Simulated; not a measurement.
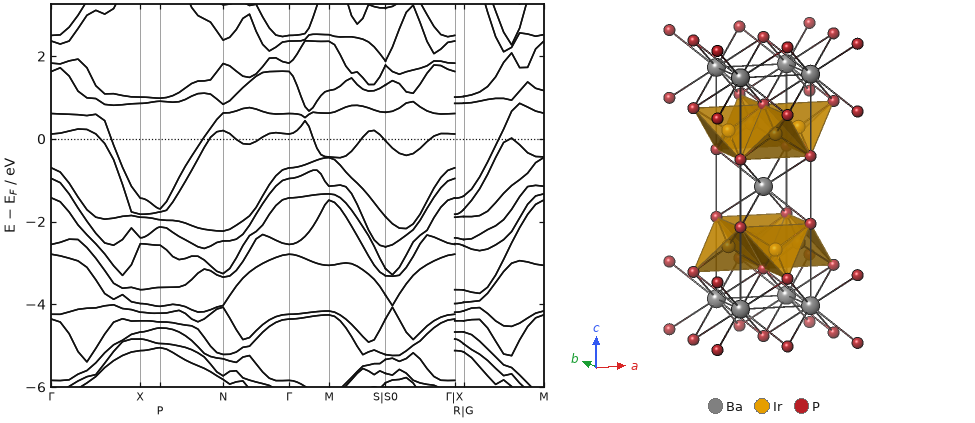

Band structure of BaP2Ir2, space group I4/mmm, 5 atoms in the cell, ThCr2Si2 type, beside the structure. Method: DFT PBE, spin-orbit coupling, plane waves, PAW, 10×10×10 k mesh, 420 eV cutoff, Gaussian smearing of 0.05 eV. Energies are counted from the Fermi level.

A metal: 4 spinor bands cross the Fermi level along this path (the two partners of a degenerate pair count as two). Bands cross the Fermi level on Γ–X, P–N, N–Γ, Γ–M, M–S, S0–Γ and G–M, and not on X–P and X–R. At M the nearest levels lie 0.43 eV below and 0.62 eV above the Fermi level.

A run of the PBE single point with spin-orbit coupling behind this (5 atoms in its input) took 1.8 min (wall time) on 8 threads of Arm Neoverse V1, with a peak memory of 2.1 GiB. The host was shared, and the program was a development build.
